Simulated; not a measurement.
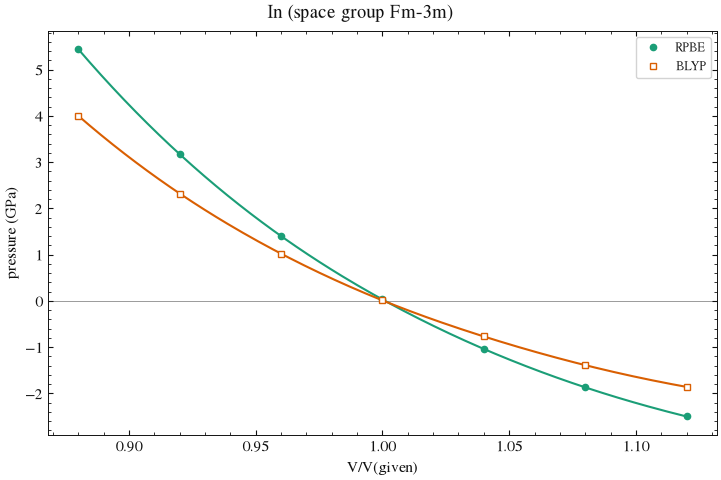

The figure shows the pressure against V/V(given), with one curve for each functional, for In (space group Fm-3m).

How it was computed, with an electronic-structure code: plane-wave DFT, scalar-relativistic PAW made under PBE with cores redone for the functional, no dispersion; the given relaxed cell is scaled uniformly, energy at zero smearing counts from the unscaled cell, pressure at the given Fermi-Dirac smearing is positive in compression. All runs: no spin polarisation.

- wave cutoff: 420 eV
- smearing width: 0.1 eV

Settings that differ: RPBE: k mesh 13×13×13; BLYP: k mesh 12×12×12; V(given) differs: RPBE 28.78 Å³/atom, BLYP 31.08 Å³/atom.

Q: Order the curves by fitted bulk modulus, smallest first.

A: BLYP 22.5, RPBE 30.6 GPa.

Q: For RPBE: how does the pressure vary with V/V(given)?

A: It falls from 5.44 GPa at V/V(given) 0.88 to −2.50 GPa at 1.12, and changes sign near 1.00.

Q: For BLYP: how does the pressure vary with V/V(given)?

A: It falls from 4.00 GPa at V/V(given) 0.88 to −1.86 GPa at 1.12, and changes sign near 1.00.

Wall-clock times: BLYP equation of state (7 runs), 0.44 to 0.64 s each on 2 threads of Intel Xeon 6975P-C (Granite Rapids); RPBE equation of state (7 runs), 0.67 to 0.96 s each on 2 threads of Arm Neoverse V2. The times give a sense of scale, and aren't a controlled comparison. The hosts were shared with other jobs. The program was a development build.
